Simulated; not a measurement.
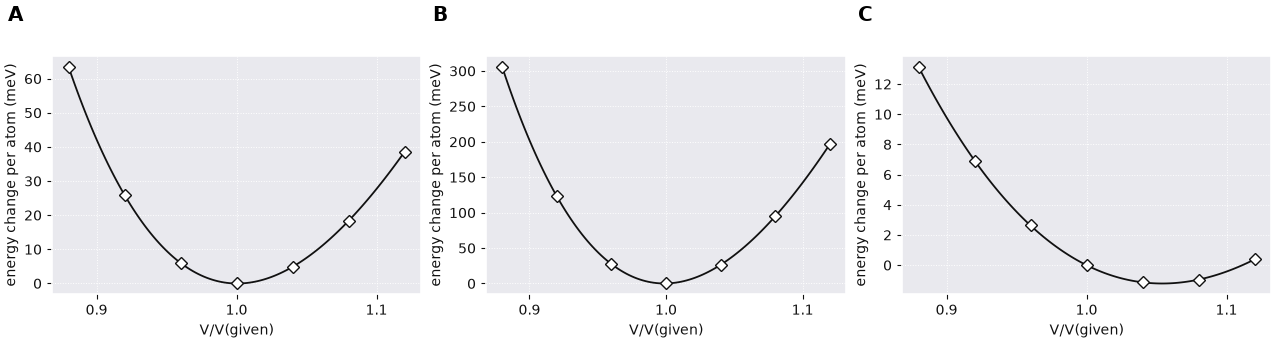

Each panel shows the energy change per atom against V/V(given) for one of these solids: Cs, Fd-3m (No. 227), 149.1 Å³/atom; Ga, P6/mmm (No. 191), 17.5 Å³/atom; Ir, P6/mmm (No. 191), 14.3 Å³/atom.

Method: plane-wave DFT, scalar-relativistic PAW made under PBE with cores redone for the functional, no dispersion; the given relaxed cell is scaled uniformly, energy at zero smearing counts from the unscaled cell, pressure at the given Fermi-Dirac smearing is positive in compression. Level: LDA, no spin polarisation.

Match the panels to the solids.

Answer. A is Ga (energy change per atom from 0.00 meV to 63.46 meV, V0 17.46 Å³/atom, B0 62.1 GPa); B is Ir (energy change per atom from 0 meV to 306 meV, V0 14.26 Å³/atom, B0 377 GPa); C is Cs (energy change per atom from −1.14 meV to 13.14 meV, V0 157.2 Å³/atom, B0 0.89 GPa).

Time and hardware: 21 timed runs behind this (inputs of 2 to 3 atoms) took 1.6 to 4.4 s of wall time each (median 2.6 s), on 2 threads of Arm Neoverse V1 (where recorded). Some hosts were shared with other jobs. The program was a development build.
